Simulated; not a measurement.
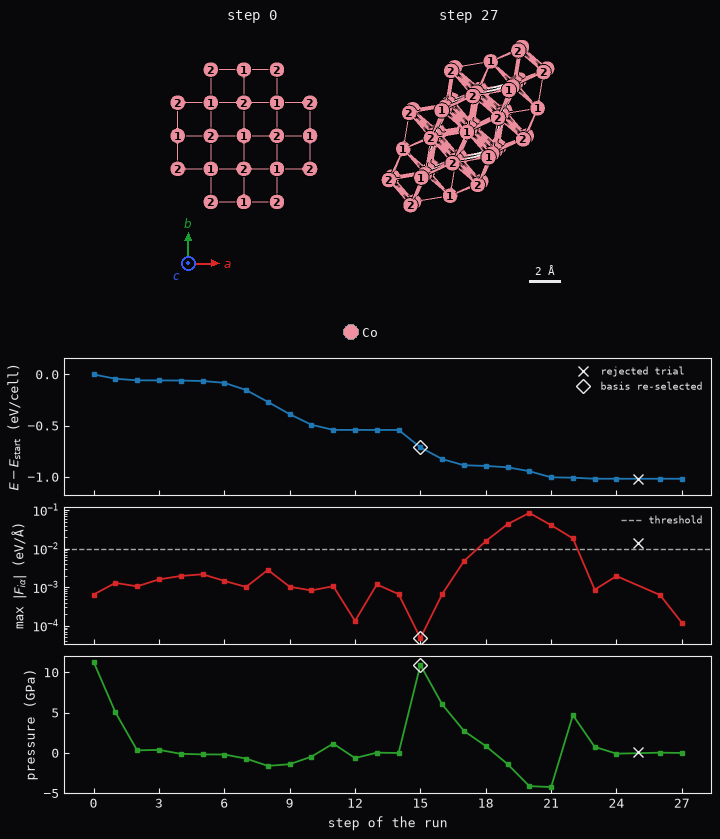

First and last geometry of a relaxation of solid Co (a generated structure, set up in I4_1/amd), with the history of the run. Style: ball-and-stick. Shown: the conventional cell (2 times the calculation's cell), along the c axis. Lengths and directions refer to the drawn axes.

Phase: beta-Sn type.

Computed with an electronic-structure code, DFT, revPBE, plane waves (420 eV) with PAW, scalar-relativistic.

Input
```yaml
crystal:
  lattice:
    - [-2.1999784191, 2.1999784191, 1.2011882168]
    - [2.1999784191, -2.1999784191, 1.2011882168]
    - [2.1999784191, 2.1999784191, -1.2011882168]
  atoms:
    - { symbol: Co, position: [0.0, 0.0, 0.0], spin: 1.7 }
    - { symbol: Co, position: [0.75, 0.25, 0.5], spin: -1.7 }
hamiltonian:
  xc: revpbe
  pseudopotentials:
    kind: paw
    paw:
      Co: "pseudopotentials/Co.paw"
basis:
  ecutwfc: 420
  fft_grid_basis: typed
kpoints:
  mp_grid: { grid: [15, 15, 10], shift: [0, 0, 0] }
magnetization:
  spin_polarized: true
scf:
  occupations: { method: fermi_dirac, width: 0.05 }
relax:
  max_steps: 60
  f_tol: 0.01
  cell: {}
output:
  write_density: true
  write_potential: true
  elf: true
  volumetric_format: npy
```

Command:
```bash
dft run input.yaml --threads 2 --pin off --max-ram 5120MiB --backend cpu --events-out ev --progress --plain --runs-dir out
```

> Read the history and describe the run.

The run was cut off at its time limit before the relaxation converged, so the last structure is only a point on the way. The largest moves relative to the cell, 0.16 Å, are those of Co1 and Co2. Co1 goes along [1 −1 0]. The drawn cell changes as follows: a = b 4.400 → 4.685 Å (+6.5 %), c 2.402 → 2.464 Å (+2.6 %), α 90.0° → 102.1°, β 90.0° → 102.1°, γ 90.0° → 56.0°; the volume changes by −6.3 %. Near-neighbour distances that change, for instance: Co1–Co1 3.335 → 2.522 Å, Co1–Co2 2.844 → 2.549 Å, Co1–Co2 (another image) 2.280 → 2.459 Å, Co1–Co2 (another image) 2.280 → 2.425 Å. New near contacts form: Co1–Co1 (3.34 → 2.52 Å), Co2–Co2 (3.34 → 2.52 Å). Among the angles between lasting bonds that change: Co2–Co1–Co2 94.0° → 142.1°, Co2–Co1–Co2 94.0° → 62.2°, Co2–Co1–Co2 94.0° → 109.9°. The space group (tolerance 0.01 Å) goes from I4_1/amd (No. 141) to C2/c (No. 15). Over 25 accepted moves (27 points after the start) the energy falls by 1.018 eV per cell of the calculation. Largest force component: 0.00064 eV/Å at the start, 0.00012 eV/Å at the end. The pressure goes from 11.31 to 0.00 GPa. The line search rejected the trial step at point 25 of the run, counted from 0. The SCF was repeated once at an unchanged geometry on a basis and grid sized afresh for the cell, which shifted the energy by 0.170 eV per cell of the calculation at most. The program noted that the starting moments weren't kept. The run took 27 min on 2 threads of Intel(R) Xeon(R) Platinum 8259CL CPU @ 2.50GHz (Skylake/Cascade Lake), on a shared host, peak memory 0.95 GiB.
